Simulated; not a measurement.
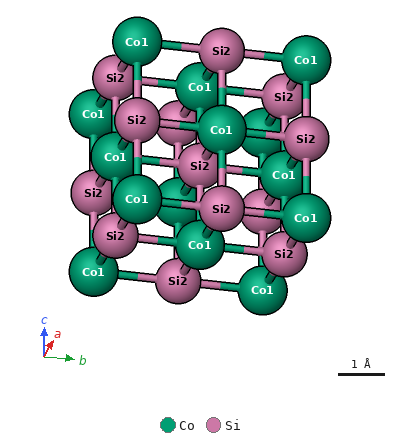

The structure (ball-and-stick view of the cell 4 times as large as that of the calculation, set on its symmetry axes, seen at an oblique angle; atoms are numbered from 1 in the order of the input). Near neighbours in the crystal (not all of them lie inside the picture): Co has 6 Si at 1.90 Å; Si has 6 Co at 1.90 Å.

## Band-structure calculation, with input and output: CoSi

The run: band-structure calculation of CoSi (Fm-3m, 2 atoms in the cell). Method and program: DFT, r2SCAN, PAW with the program's default frozen-core files, scalar-relativistic, no spin polarisation.

Its volume is 0.55 times that of the source entry. It belongs to a series of runs on one base structure; here: volume scaled by 0.55, PAW files. Figures and captions count atoms from 1; the log counts them from 0 in places.

Input
```yaml
crystal:
  lattice:
    - [0.0, 1.896927397, 1.896927397]
    - [1.896927397, 0.0, 1.896927397]
    - [1.896927397, 1.896927397, 0.0]
  atoms:
    - { symbol: Co, position: [0.0, 0.0, 0.0] }
    - { symbol: Si, position: [0.5, 0.5, 0.5] }
kpoints:
  mp_grid: { grid: [14, 14, 14] }
  band_path:
    path:
      - [0.0, 0.0, 0.0]
      - [0.5, 0.0, 0.5]
      - [0.625, 0.25, 0.625]
      - [0.375, 0.375, 0.75]
      - [0.0, 0.0, 0.0]
      - [0.5, 0.5, 0.5]
      - [0.5, 0.25, 0.75]
      - [0.5, 0.0, 0.5]
    npoints: 8
scf:
  occupations: { method: fermi_dirac, width: 0.1 }
hamiltonian:
  xc: r2scan
  pseudopotentials: { kind: paw }
output:
  forces: true
  stress: true
  eigenvalues: true
  populations: true
  dos: { projected: true, de: 0.2, e_range: [-14, 8] }
  write_density: true
  write_potential: true
  elf: true
  volumetric_format: npy
```

Launch command:
```bash
dft run input.yaml --threads 1 --pin off --max-ram 2048MiB --backend cpu --events-out ev --progress --plain --runs-dir out
```

Log
```
Engine: dft, x86_64-unknown-linux-gnu
Pseudopotentials: kind: paw
Pseudopotential: Co, paw, valence charge 17, recommended cutoff 500 eV (meta_gga), Co.paw
Pseudopotential: Si, paw, valence charge 4, recommended cutoff 500 eV (meta_gga), Si.paw
Functional definition: r2SCAN
  parameter k0 = 0.174
  parameter k1 = 0.065
  parameter a1 = 4.9479
  exchange = r2scan_x(k0 = k0, k1 = k1, a1 = a1)
  correlation = r2scan_c
Crystal: 2 atoms, lattice volume = 13.652 Å³
Basis set: ecut = 500 eV, 331 PW (Γ), exchange–correlation on 80×80×80 points (64 copies of the dense FFT grid, shifted against one another)
Bands: 15, of which v1, the nominal top of the filled ones, is band 11 counted from 1 (10 counted from 0)
Symmetry: 48 space group operations
Space group: Fm-3m (ITA 225), of the structure as read, at distance tolerance 2.4e-5 Å
k-points: 104 of 2744
Non-local potential: Co, projectors of the file, l = 0: 3, l = 1: 2, l = 2: 3, l = 3: 1
Non-local potential: Si, projectors of the file, l = 0: 2, l = 1: 2, l = 2: 2
PAW form: soft (Blöchl's): semilocal exchange-correlation on the pseudo side does not see the compensation charge
PAW frozen core: Co, regenerated for the run's functional (the file was generated under x = pbe(κ = 0.804, μ = 0.2195149727645171), c = pbe(β = 0.06672455060314922))
PAW frozen core: Si, regenerated for the run's functional (the file was generated under x = pbe(κ = 0.804, μ = 0.2195149727645171), c = pbe(β = 0.06672455060314922))
PAW one-centre angular grid: Co, 590 points (default); XC on 160 Gauss nodes
PAW one-centre angular grid: Si, 302 points (default); XC on 160 Gauss nodes
Initial density: superposition of atomic densities (neutral atoms: chi_scale 0, normalization atom), corrected by the library's trained network
Initial wavefunctions: pseudopotential atomic-orbital guess
Functional: x = r2scan, c = r2scan; τ floored in thin density (d = 2e-4 eV/Å³)
SCF iter   1: F=—  HF=-5762.417165 eV  |F-HF|=—  |Δ(HF+E_count)|=         —  Δρ=1.13e-2  dr2=4.81e-3  dr2_τ=3.47e-1  ethr=1.77e-3  ⟨swp⟩=6.7  Hψ=8900  notcnv=0
preconditioner: auto → none  [metal: Δε(μ)=0.063 eV  Ē_g=14.724 eV  σ=0.100 eV  W_gap=0.16  n_scr=8 (ndim 8)  ℏωp=36.2 eV  f_vac=0.000  D(μ)=0.60/eV (n_scr^D=0)  sad-step TF]
SCF iter   2: F=—  HF=-5762.563880 eV  |F-HF|=—  |Δ(HF+E_count)|=   1.47e-1  Δρ=1.55e-2  dr2=1.42e-2  dr2_τ=3.80e-4  ethr=2.29e-5  ⟨swp⟩=2.0  Hψ=3927  notcnv=0  defer=25
SCF iter   3: F=—  HF=-5762.576930 eV  |F-HF|=—  |Δ(HF+E_count)|=   1.30e-2  Δρ=2.33e-2  dr2=4.45e-2  dr2_τ=4.44e-4  ethr=2.29e-5  ⟨swp⟩=2.2  Hψ=3134  notcnv=0  defer=25  recentre
SCF iter   4: F=—  HF=-5762.568710 eV  |F-HF|=—  |Δ(HF+E_count)|=   8.22e-3  Δρ=9.14e-4  dr2=7.01e-5  dr2_τ=2.47e-5  ethr=2.29e-5  ⟨swp⟩=2.0  Hψ=3113  notcnv=0  defer=25
SCF iter   5: F=—  HF=-5762.568749 eV  |F-HF|=—  |Δ(HF+E_count)|=   3.94e-5  Δρ=3.99e-4  dr2=1.48e-5  dr2_τ=1.54e-6  ethr=3.34e-7  ⟨swp⟩=2.1  Hψ=2384  notcnv=0  defer=25
SCF iter   6: F=—  HF=-5762.568746 eV  |F-HF|=—  |Δ(HF+E_count)|=   3.54e-6  Δρ=9.50e-5  dr2=4.83e-7  dr2_τ=6.70e-8  ethr=7.05e-8  ⟨swp⟩=2.0  Hψ=2193  notcnv=0  defer=25
SCF iter   7: F=-5762.568746 eV  HF=-5762.568746 eV  |F-HF|=2.42e-8  |Δ(HF+E_count)|=   2.80e-7  Δρ=2.41e-5  dr2=2.91e-8  dr2_τ=5.83e-9  ethr=4.76e-10  ⟨swp⟩=11.0  Hψ=11545  notcnv=0
SCF 1 converged in 7 iterations: F = -5762.568746 eV  dr2 = 2.91e-8
  Residual-converged pass: ⟨swp⟩=1.0  Hψ=1977  notcnv=0  max |occ|·‖R‖ = 7.0e-9 eV (tolerance 1.0e-8 eV)  dr2=2.91e-8  dr2_τ=5.83e-9  dr2_onsite=7.80e-9  max |Δocc| = 4.8e-11
  greatest PAW one-centre occupation: 1.006 electrons in one spin orbital (limit 2), on the Co atom at site 0 (counted from 0), in its partial waves of l = 1
NSCF: frozen V_eff on 57 k-points
SCF converged after 7 iterations
Free energy (F): -5762.568746 eV
Harris-Foulkes:  -5762.568746 eV  (|F-HF|=2.42e-8)
Internal energy: -5762.548696 eV  (E = F + TS)
E sigma→0 (E₀):  -5762.558721 eV
Entropy (-TS):   -0.020050 eV (-10.025 meV/atom)
Fermi energy:    28.617224 eV
--- Per-component energies (eV) ---
  E_band       = -57.547707
  E_kinetic    = 547.456404
  E_local      = -2915.113479  (includes V_loc(G=0)·N_el)
  E_nonlocal   = 516.197671
  E_hartree    = 1319.285793
  E_xc         = -223.796602
  E_vxc        = -302.544531  (∫ρ·V_xc dr)
  E_paw        = -2071.157974  (= ΣΔE_a)
  E_vpaw       = -561.065061  (= ΣTr[D̂ρ^β])
  E_aug_tail   = 0.000048  (compensation charges beyond the density's cutoff)
  E_vtau       = 18.955353  (kinetic-family band-sum trace: ∫τ·v_τ [+ j·A + Jᵃ·Aᵃ] dr)
  E_ewald      = -2935.048918
  E_core_change = -0.371639  (= ΣΔE_core)
  E_smearing   = -0.020050  (= −TS)
  E_closure    = 0.000000  (closes the sum)
  Σ components = -5762.568746   (vs F -5762.568746, Δ=0.00e0)
--- Forces (eV/Å), atoms counted from 1 ---
  atom   1  Co    -0.00000000     0.00000000    -0.00000000
  atom   2  Si     0.00000000    -0.00000000    -0.00000000
  max |Σ_I F_I| component: 4.60e-31 eV/Å
--- Stress (GPa, compression-positive) ---
      356.931841      -0.000000       0.000000
       -0.000000     356.931841      -0.000000
        0.000000      -0.000000     356.931841
  P = ⅓ Tr σ = 356.9318 GPa (3569.318 kbar)
--- Band table (eV; the first three rows and the last of 104) ---
  k-point 0: bands = ["-71.2739", "-33.2977", "-33.2977", "-33.2977", "9.4990", "22.6394", "22.6394", "22.6394", "23.3766", "23.3766", "37.4480", "37.4480", "37.4480", "40.8581", "43.1327"]
  k-point 1: bands = ["-71.2724", "-33.3096", "-33.3000", "-33.3000", "9.6772", "22.4824", "22.7017", "22.7017", "23.3369", "23.3369", "36.7443", "37.5477", "37.5477", "40.3649", "43.1846"]
  k-point 2: bands = ["-71.2681", "-33.3429", "-33.3064", "-33.3064", "10.2039", "22.0388", "22.7301", "22.7301", "23.3931", "23.3931", "35.0204", "37.7801", "37.7801", "39.9147", "43.2490"]
  k-point 103: bands = ["-71.2498", "-33.4616", "-33.4329", "-33.3948", "18.0217", "19.2902", "19.3511", "22.3231", "26.2875", "27.3447", "27.7481", "27.9101", "30.7299", "41.3308", "43.8529"]
--- Löwdin populations: 2 sites ---
  site symbol       q [e]
     0     Co     16.9653
     1     Si      3.7824
  spilling = 0.012016 (of n_electrons = 21.000000)
```

File rho_z.tsv
```
# z_ang	rho[e/angstrom^3]
# format = dft-planar-average/11
# lattice	0.000000000	1.896927397	1.896927397
# lattice	1.896927397	0.000000000	1.896927397
# lattice	1.896927397	1.896927397	0.000000000
# sites	2
# site	27	0.000000000	0.000000000	0.000000000
# site	14	1.896927397	1.896927397	1.896927397
0.000000	3.926952e0
0.134133	3.597276e0
0.268266	2.817735e0
0.402399	1.991315e0
0.536532	1.368080e0
0.670665	9.768800e-1
0.804798	7.488498e-1
0.938931	6.173809e-1
1.073064	5.443941e-1
1.207197	5.085800e-1
1.341330	4.977944e-1
1.475463	5.085800e-1
1.609596	5.443941e-1
1.743729	6.173809e-1
1.877862	7.488498e-1
2.011995	9.768800e-1
2.146128	1.368080e0
2.280261	1.991315e0
2.414394	2.817735e0
2.548527	3.597276e0
```

File v_z.tsv
```
# z_ang	v_es[eV]	v_tot[eV]
# format = dft-planar-average/11
# xc	r2scan
# density_cutoff_ev	2000
# datasets	Co=:simpson_from_first_knot:soft:shift=0	Si=:simpson_from_first_knot:soft:shift=0
# lattice	0.000000000	1.896927397	1.896927397
# lattice	1.896927397	0.000000000	1.896927397
# lattice	1.896927397	1.896927397	0.000000000
# sites	2
# site	27	0.000000000	0.000000000	0.000000000
# site	14	1.896927397	1.896927397	1.896927397
0.000000	7.361786e0	-1.120658e1
0.134133	7.504924e0	-1.090071e1
0.268266	7.913053e0	-1.002334e1
0.402399	8.361492e0	-8.862732e0
0.536532	8.633261e0	-7.791446e0
0.670665	8.761423e0	-6.985324e0
0.804798	8.803681e0	-6.511221e0
0.938931	8.697454e0	-6.439076e0
1.073064	8.384299e0	-6.715120e0
1.207197	7.983859e0	-7.071098e0
1.341330	7.789158e0	-7.227824e0
1.475463	7.983859e0	-7.071098e0
1.609596	8.384299e0	-6.715120e0
1.743729	8.697454e0	-6.439076e0
1.877862	8.803681e0	-6.511221e0
2.011995	8.761423e0	-6.985324e0
2.146128	8.633261e0	-7.791446e0
2.280261	8.361492e0	-8.862732e0
2.414394	7.913053e0	-1.002334e1
2.548527	7.504924e0	-1.090071e1
```

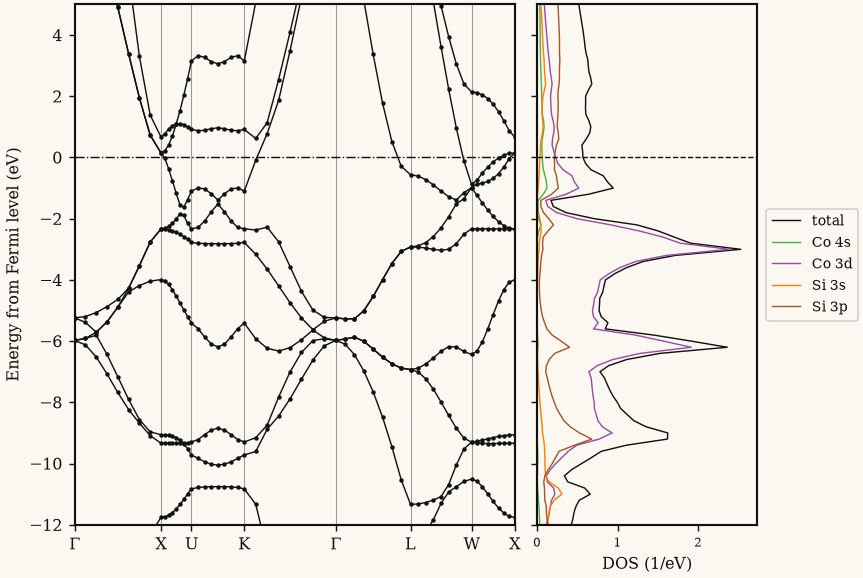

Band structure along Γ–X–U–K–Γ–L–W–X and density of states (projected on Löwdin-orthogonalised atomic shells), with energies from the Fermi level. Bands cross the Fermi level: a metal at this level of theory.

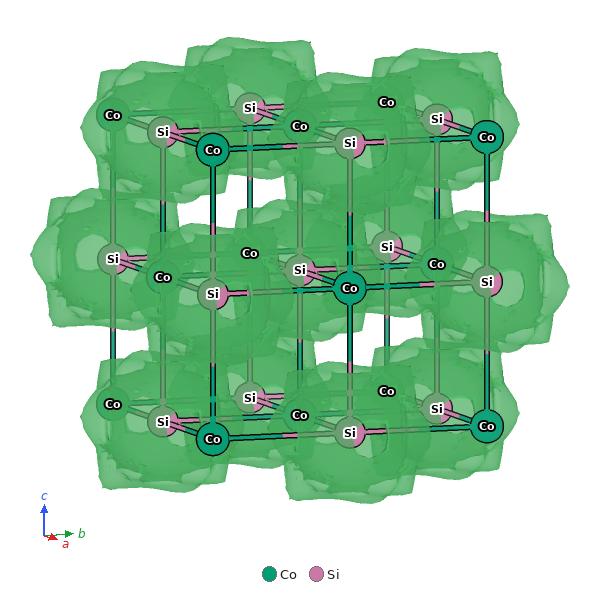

Isosurface of the electron localisation function at 0.5 (green), seen slightly off an axis. Only the valence region is drawn (cores and ρ < 0.01 e/Å³ removed). Sticks mark near contacts. The outline is the cell set on symmetry axes. Profiles from the grid: Co–Si (1.90 Å): the ELF is about 0.35 at the midpoint. In a PAW calculation such maps are meaningful between the atoms, not at the nuclei.

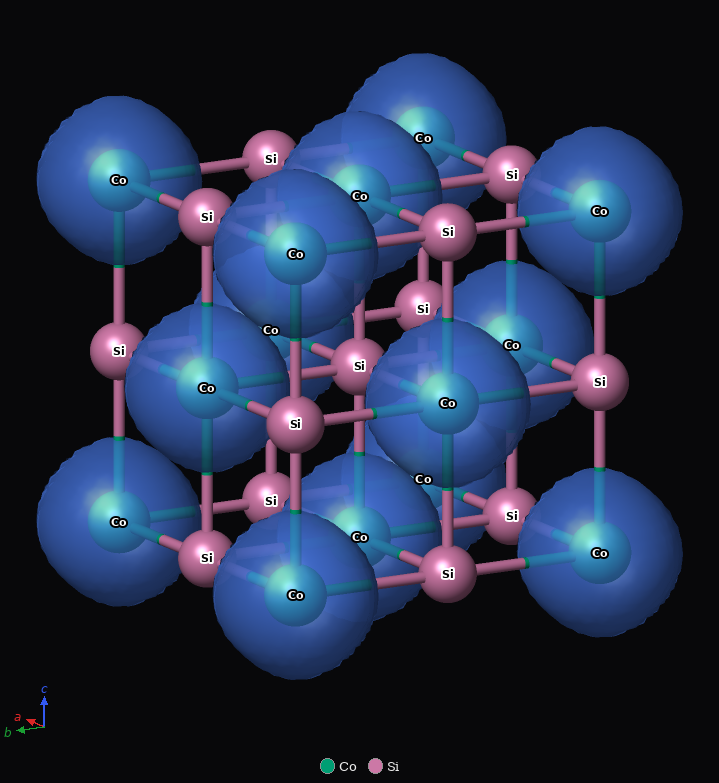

Isosurface of the valence charge density (pseudo) at 1 e/Å³ (blue), seen at an oblique angle. Sticks mark near contacts. The outline is the cell set on symmetry axes. At this value the density breaks into separate islands; it holds about 70 % of the electrons treated as valence (semicore included). It is pinched off along the Co–Si (1.90 Å) contacts. On the grid the lowest density along these lines, outside the cores, is 0.71 e/Å³ (Co–Si, 1.90 Å).

Key numbers

| quantity | value |
| --- | --- |
| outcome | converged |
| space group (tolerance 0.01 Å) | Fm-3m (225) |
| electrons treated | 21 |
| free energy | −5762.5687 eV |
| Fermi energy | 28.617 eV |
| pressure | 356.93 GPa |
| electronic character | metal |
| largest force (length of the vector) | under 0.001 eV/Å |
| hardware | 1 thread of Intel Xeon @ 2.90GHz (Ice Lake), 64 GiB of memory available, shared host |
| wall time | 4 s |
| peak memory | 0.38 GiB |

Notes

The run has no spin polarisation, so a magnetic state may lie lower. The cell is under a pressure of 357 GPa at this level, so it is not at its volume of zero pressure.
